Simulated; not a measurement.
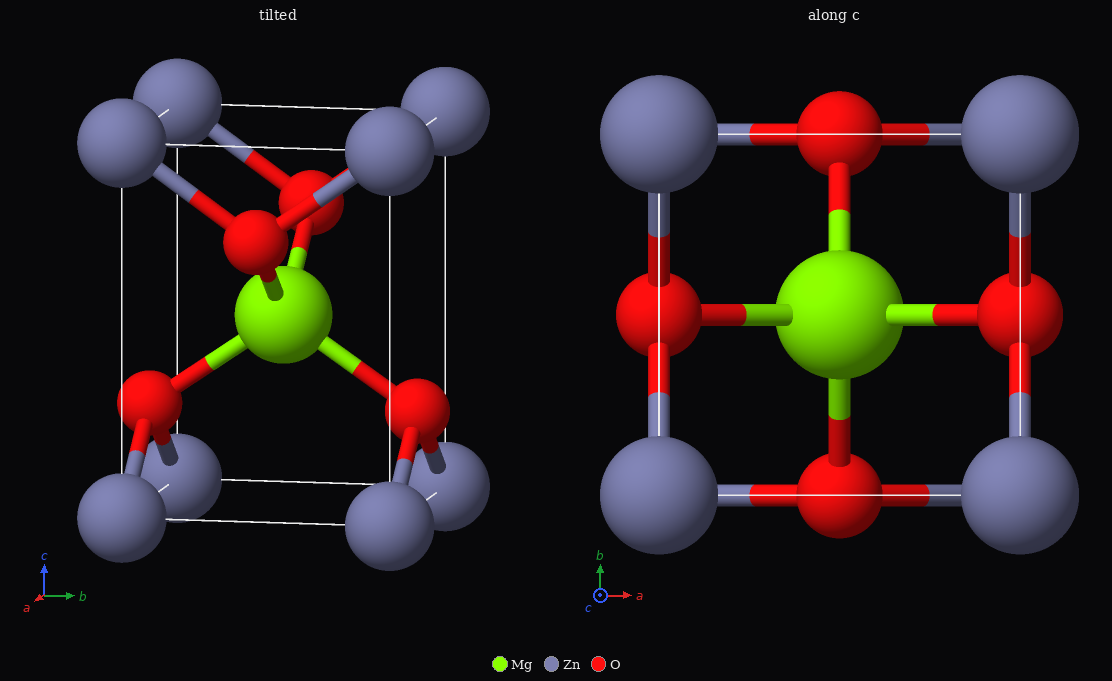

View slightly off an axis and along the c axis, drawn as a ball-and-stick model. The parallelepiped is the conventional unit cell.

MgZnO₂, space group P-4m2 (No. 115), a = 3.281 Å, b = 3.281 Å, c = 4.550 Å, α = 90.00°, β = 90.00°, γ = 90.00°. The model was built from a structure type filled with these elements by a generator (whether the compound takes this form wasn't checked). Earlier steps of the study may have refined or changed the cell and positions. A calculation with the program used it as input.

This one geometry was computed with an electronic-structure code (DFT, plane waves, PAW) at three levels of theory: LDA, PBE and HSE06.

Which level gives the highest pressure at this volume, and what does that say about its equilibrium volume?

Highest: PBE (0.0 GPa), which points to the largest equilibrium volume. Lowest, with the smallest volume: LDA (-9.1 GPa). Levels within 0.5 GPa of each other can't be told apart.

How does the band gap change with the level of theory?

LDA: a gap of 1.83 eV, direct; PBE: a gap of 1.90 eV, direct; HSE06: a gap of 3.56 eV, direct.

Collect the results in a table.

| level | cutoff (eV) | k-mesh of the run's cell | gap (eV) | pressure (GPa) |
| --- | --- | --- | --- | --- |
| LDA | 420 | 8×8×6 | 1.83 | -9.1 |
| PBE | 420 | 8×8×6 | 1.90 | 0.0 |
| HSE06 | 420 | 6×6×4 | 3.56 | -3.9 |

Gaps are taken on the k-mesh, the band path or extra points of each run.

Wall time of the runs with 4 atoms in the input: PBE single point, 67 s; LDA single point, 83 s; HSE06 single point, 11 min. They ran on one thread of Intel Xeon at 2.7 GHz. Launch command: `dft run input.yaml --threads 1 --pin off --max-ram 2560MiB --backend cpu --events-out ev --progress --plain --runs-dir out`. Each time covers all that its run computed. The hosts were shared, so the times are rough. The program was a development build.
